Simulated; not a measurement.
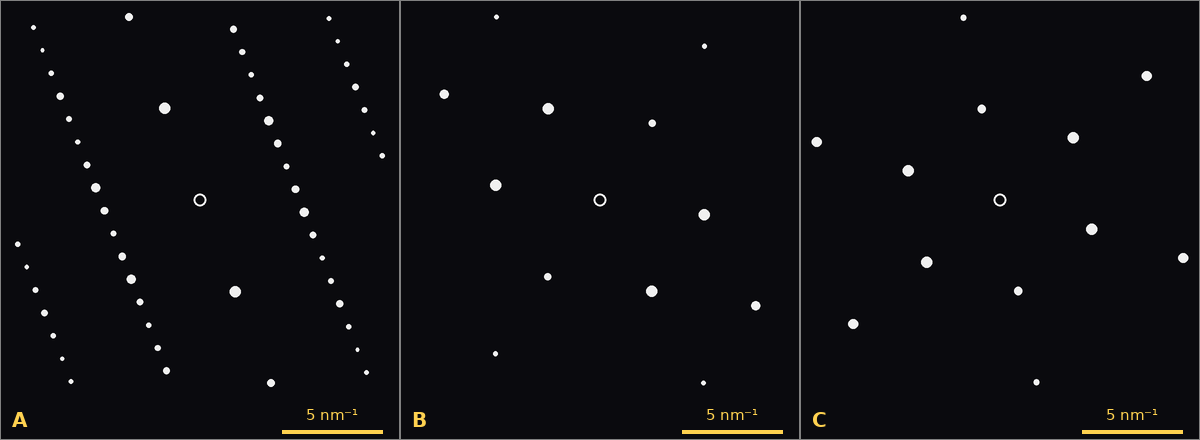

The patterns are kinematic simulations for 120 kV electrons (no multiple scattering; isotropic B = 0.5 Å²).

All three come from Ni, space group P6_3/mmc (No. 194), a = 2.486 Å, c = 8.150 Å (hexagonal axes). Structure: coordinates from a relaxation with the program, DFT PBE, scalar-relativistic, plane waves, PAW; the starting structure was generated, so it need not be a known form of this composition.

```
Ni
1.0
     2.48616    0.00000    0.00000
    -1.24308    2.15308    0.00000
     0.00000    0.00000    8.14999
Ni
4
Cartesian
  0.0000 0.0000 0.0000
  0.0000 0.0000 4.0750
  0.0000 1.4354 6.1125
  1.2431 0.7177 2.0375
```

Question: Assign the zone axes [100], [101], [201] to A, B and C.

Answer: A is [100]: rectangular net of 0 0 1 (itself extinct) at d = 8.15 Å and 0 1 0 at d = 2.15 Å, at 90.0°. B is [201]: centred rectangular net of 0 1 0 at d = 2.15 Å and 1 0 -2 at d = 1.90 Å, at 63.8°. C is [101]: centred rectangular net of 0 1 0 at d = 2.15 Å and 1 0 -1 at d = 2.08 Å, at 61.1°.

Time and hardware: the PBE cell relaxation behind this (4 atoms in its input) took 2 min on one thread (processor not recorded). The program was a development build.
